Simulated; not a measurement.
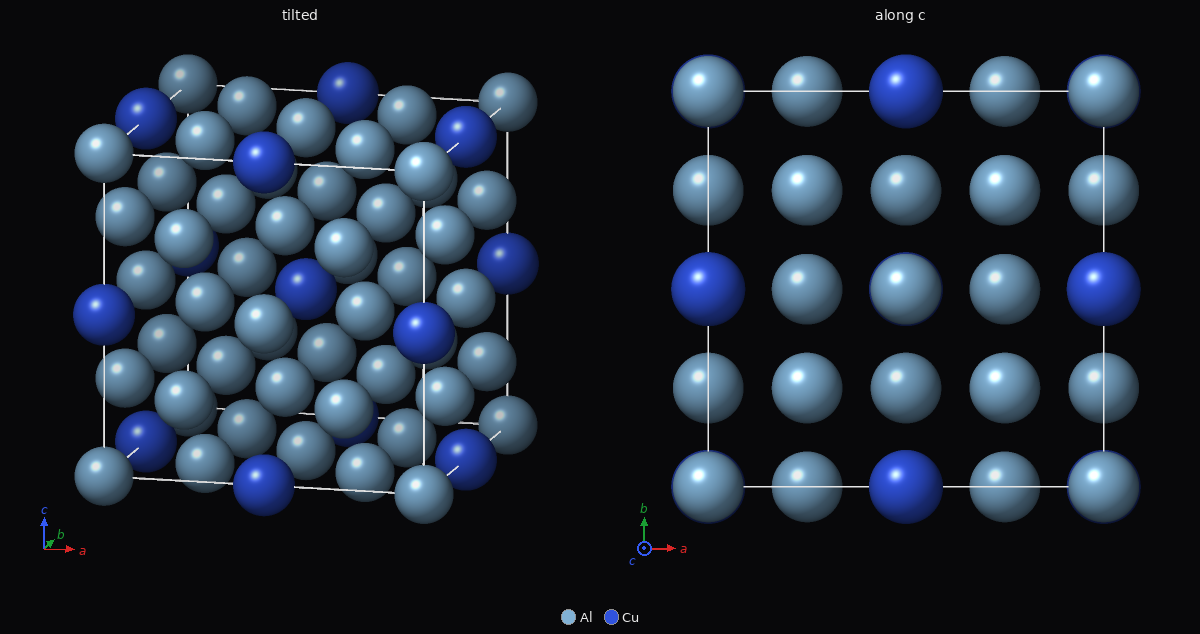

A spheres-only rendering, viewed slightly off an axis and along the c axis. The parallelepiped is the conventional unit cell. Cell: a = 7.96 Å, b = 7.96 Å, c = 7.96 Å, α = 90.00°, β = 90.00°, γ = 90.00°.

Provenance: a structure type filled with these elements by a generator (whether the compound takes this form wasn't checked). Earlier steps of the study may have refined or changed the cell and positions. It went into a calculation with the program.

**What structure is drawn here?**

The structure is one of Al₇Cu. Space group Fm-3m (No. 225), lattice face-centred cubic. The cell comprises 4 formula units: 28 Al, 4 Cu. Each Cu atom is coordinated by twelve Al in a cuboctahedral arrangement at about 2.8 Å. Al takes two kinds of site: 24d with ten Al and two Cu in a cuboctahedral arrangement (about 2.8 Å to Al, 2.8 Å to Cu); 4a with twelve Al in a cuboctahedral arrangement at about 2.8 Å.

Results below were computed with an electronic-structure code, DFT r2SCAN, scalar-relativistic, plane waves, PAW; the settings were E_cut = 500 eV, k-points about 0.17 Å⁻¹ apart, Gaussian smearing of 0.1 eV, no spin polarisation.

**Predict the gap.**

No gap: in this calculation bands cross the Fermi level.

**Predict the Bader charges.**

Al 0.00 to +0.13 e; Cu -0.78 e.

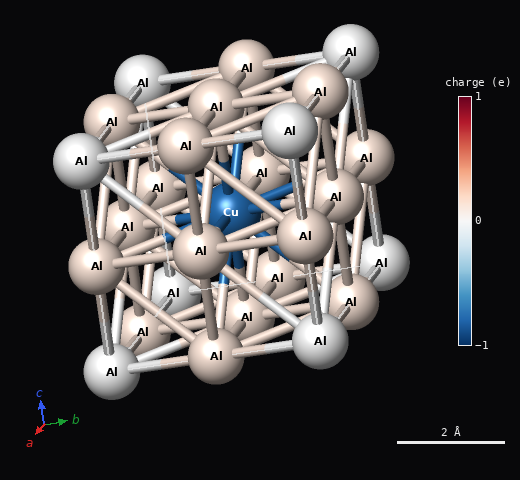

The atoms coloured by those charges. The run's cell of 8 atoms is drawn, so axes and origin can differ from the first picture.

**Is this the optimised geometry for these settings?**

No. All forces vanish to within 0.01 eV/Å. The pressure is -2.9 GPa, so the cell would contract.

Cost: the r2SCAN single point behind this (8 atoms in its input) took 30 s on 4 threads of Arm Neoverse V1, with a peak memory of 0.9 GiB. The command was `dft run input.yaml --threads 4 --pin off --max-ram 8192MiB --backend cpu --events-out ev --progress --plain --runs-dir out`. The host was shared with other jobs. The program was a development build.
